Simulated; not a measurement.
Consider Yb12Pb3O4 (cell with a defect).

Input file:

```
crystal:
  lattice:
    - [-4.7386858533, 4.7386858533, 4.7386858533]
    - [4.7386858533, -4.7386858533, 4.7386858533]
    - [4.7386858533, 4.7386858533, -4.7386858533]
  atoms:
    - { symbol: Yb, position: [0.5, 0.25, 0.25] }
    - { symbol: Yb, position: [0.0, 0.75, 0.25] }
    - { symbol: Yb, position: [0.0, 0.25, 0.75] }
    - { symbol: Yb, position: [0.5, 0.75, 0.75] }
    - { symbol: Yb, position: [0.25, 0.5, 0.25] }
    - { symbol: Yb, position: [0.75, 0.0, 0.25] }
    - { symbol: Yb, position: [0.75, 0.5, 0.75] }
    - { symbol: Yb, position: [0.25, 0.0, 0.75] }
    - { symbol: Yb, position: [0.25, 0.25, 0.5] }
    - { symbol: Yb, position: [0.75, 0.75, 0.5] }
    - { symbol: Yb, position: [0.75, 0.25, 0.0] }
    - { symbol: Yb, position: [0.25, 0.75, 0.0] }
    - { symbol: Pb, position: [0.5, 0.5, 0.0] }
    - { symbol: Pb, position: [0.5, 0.0, 0.5] }
    - { symbol: Pb, position: [0.0, 0.5, 0.5] }
    - { symbol: O, position: [0.5, 0.5, 0.5] }
    - { symbol: O, position: [0.0, 0.0, 0.5] }
    - { symbol: O, position: [0.0, 0.5, 0.0] }
    - { symbol: O, position: [0.5, 0.0, 0.0] }
basis:
  ecutwfc: 420
  xc_grid: 2
kpoints:
  mp_grid: { grid: [3, 3, 3], shift: [0.0, 0.0, 0.0] }
hamiltonian:
  xc: pbesol
scf:
  occupations: { method: gaussian, width: 0.05 }
output:
  forces: true
  stress: false
  eigenvalues: true
  write_density: true
  write_potential: true
  elf: true
  volumetric_format: npy
relax:
  adjacent_minimum: "off"
  f_tol: 0.03
  max_steps: 40
```

Run with:

```sh
dft run input.yaml --threads 8 --pin off --max-ram 14336MiB --backend cpu --events-out ev --progress --plain --runs-dir out
```

Computed without spin polarisation; no Hubbard U on the f states and no spin–orbit coupling.

Method: DFT PBEsol, scalar-relativistic, plane waves, PAW.

### What will maps of the valence pseudo-density and electron localisation function show?

Yb–O (2.37 Å): ρ at the midpoint is about 0.36 e/Å³; the ELF is about 0.10 at the midpoint; no shared electron pair shows on this line.
Yb–Pb (3.35 Å): ρ at the midpoint is about 0.15 e/Å³; the ELF is about 0.30 at the midpoint and 0.10 at its lowest between the atoms: no localised pair shows between them.

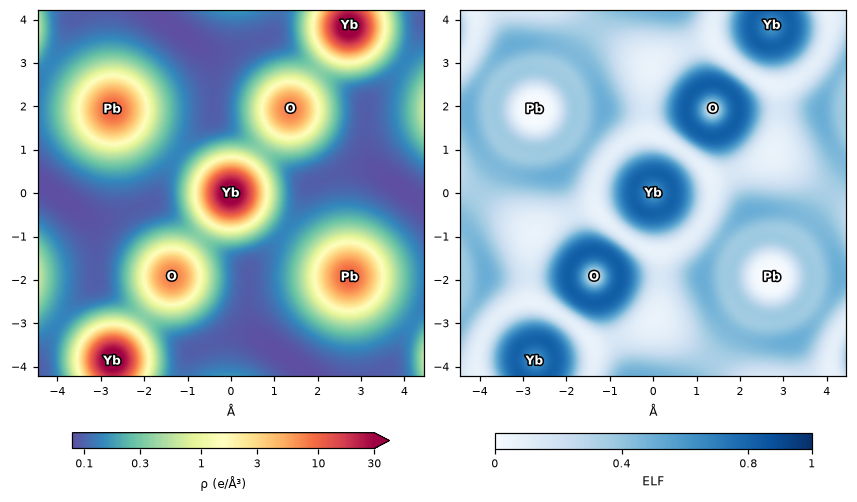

Computed valence pseudo-density and electron localisation function on the (100) plane of the calculation cell, in this order. 

The PBEsol relaxation behind this (19 atoms in its input) took 6 s on 8 threads of Intel Xeon 6975P-C (Granite Rapids), with a peak memory of 1.9 GiB. The host was shared, so the time is rough. The program was a development build.
